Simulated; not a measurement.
System: chalcopyrite-type MgGeP₂, space group I-42d (No. 122), 8 atoms in the primitive cell, relaxed with r2SCAN; a = 5.761 Å, c = 10.630 Å (tetragonal axes). Starting point: PBE, built-in PAW set, no spin polarisation, no spin-orbit coupling, 4×4×4 k mesh, 420 eV cutoff, fixed occupations. Many-body step: G0W0 with empty bands 526, screening cutoff 120 eV and frequency treatment contour deformation.

In PBE the smallest gap over these k points is 1.48 eV, with direct gaps of 1.48 eV at Γ, 2.17 eV at X and 2.32 eV at Z.

**What does G0W0 give?**

Over the k points that were corrected, the smallest gap goes from 1.48 eV in PBE (direct at Γ) to 2.00 eV in G0W0 (direct at Γ), a change of +0.52 eV (+35 %). Counted from the valence top, the lowest empty level moves by +0.52 eV at Γ, +0.74 eV at X and +0.70 eV at Z; over the 8 points that were corrected the shifts run from +0.52 to +0.75 eV: a spread of 0.23 eV on a mean of 0.69 eV, so one scissor shift describes this level only roughly. The top filled level also moves against the valence top, by −0.09 eV at Z. The quasiparticle weight (renormalisation factor) lies between 0.73 and 0.78 for the top filled and first empty levels.

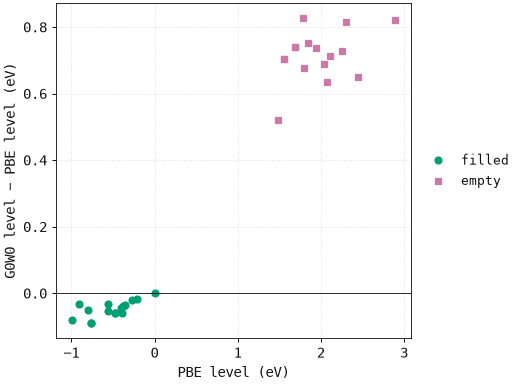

Change of each level from PBE to G0W0 against its PBE energy, both sets counted from their own valence top.

| k point | PBE direct gap (eV) | G0W0 direct gap (eV) |
| --- | --- | --- |
| Γ | 1.48 | 2.00 |
| X | 2.17 | 2.96 |
| Z | 2.32 | 3.11 |

Spin-orbit coupling is left out, which matters for Ge. The k mesh is thin for GW. The cell was built by a generator and needn't be a form met in nature. Bands, cutoffs and mesh are finite, so these values aren't at the basis limit.
